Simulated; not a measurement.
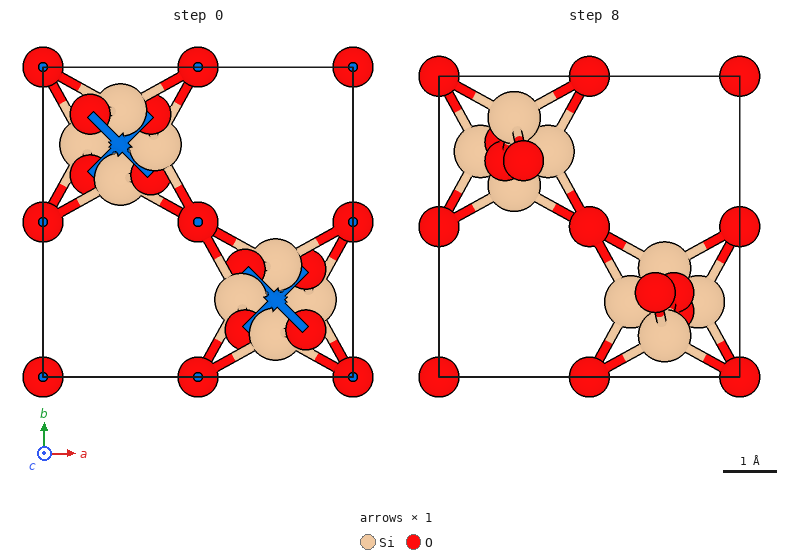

The structure of solid SiO2 (a generated structure, set up in I4_122) (coarse preliminary run) before (left) and after (right) a relaxation, at one scale. The blue arrows give the displacements (the part carried along by the change of the cell is left out), at their true length.

The picture is a ball-and-stick view of the conventional cell (2 times the calculation's cell), seen along the c axis. Lengths and directions refer to the drawn axes.

Theory: DFT PBE, scalar-relativistic, plane waves, PAW.

Input file:
```yaml
crystal:
  lattice:
    - [-2.93351857, 2.93351857, 5.85092608]
    - [2.93351857, -2.93351857, 5.85092608]
    - [2.93351857, 2.93351857, -5.85092608]
  atoms:
    - { symbol: Si, position: [0.375, 0.98638201, 0.11138201] }
    - { symbol: Si, position: [0.73638201, 0.125, 0.11138201] }
    - { symbol: Si, position: [0.01361799, 0.625, 0.88861799] }
    - { symbol: Si, position: [0.875, 0.26361799, 0.88861799] }
    - { symbol: O, position: [0.59787369, 0.09787369, 0.19574738] }
    - { symbol: O, position: [0.15212631, 0.84787369, 0.0] }
    - { symbol: O, position: [0.10515689, 0.10515689, 0.0] }
    - { symbol: O, position: [0.64484311, 0.14484311, 0.5] }
    - { symbol: O, position: [0.89484311, 0.89484311, 0.0] }
    - { symbol: O, position: [0.85515689, 0.35515689, 0.5] }
    - { symbol: O, position: [0.84787369, 0.15212631, 0.0] }
    - { symbol: O, position: [0.90212631, 0.40212631, 0.80425262] }
basis:
  ecutwfc: 420
kpoints:
  mp_grid: { grid: [4, 4, 4] }
hamiltonian:
  xc: pbe
scf:
  occupations: { method: gaussian, width: 0.1 }
  lower_state_search: "off"
output:
  forces: true
  stress: true
  eigenvalues: true
relax:
  adjacent_minimum: "off"
  f_tol: 0.04
  max_steps: 70
  cell: { stress_tol: 0.4 }
```

Command:
```bash
dft run input.yaml --threads 1 --pin off --max-ram 2560MiB --backend cpu --events-out ev --progress --plain --runs-dir out
```

Q: Describe what moved and what it gained.

A: Over 7 accepted moves (8 points after the start) the energy falls by 2289 meV per atom. The largest force component goes from 12 to 0.02 eV/Å. The pressure goes from 35.69 to −0.32 GPa. The SCF was repeated once at an unchanged geometry on a basis and grid sized afresh for the cell, which shifted the energy by 2.7 meV per atom at most. The largest moves relative to the cell, 1.04 Å, are those of O5, O6, O11 and O12. O6 goes along [−1 1 0]. Largest moves by element: O 1.04 Å, Si 0.01 Å. The drawn cell changes as follows: a = b 5.867 → 5.693 Å (−3.0 %), c 11.702 → 11.321 Å (−3.3 %); the volume changes by −8.9 %. Near-neighbour distances that change, for instance: O10–O12 1.763 → 2.618 Å, Si1–O5 1.573 → 1.642 Å, Si1–O7 1.693 → 1.627 Å. Among the angles between lasting bonds that change: O11–Si4–O12 174.2° → 120.5°, O7–Si4–O11 65.2° → 106.4°, Si1–O5–Si2 154.3° → 129.5°. The space group stays I4_122 (No. 98). Cost: 47 s on 1 thread of Intel(R) Xeon(R) 6975P-C (Granite Rapids) (shared host), peak memory 0.47 GiB.
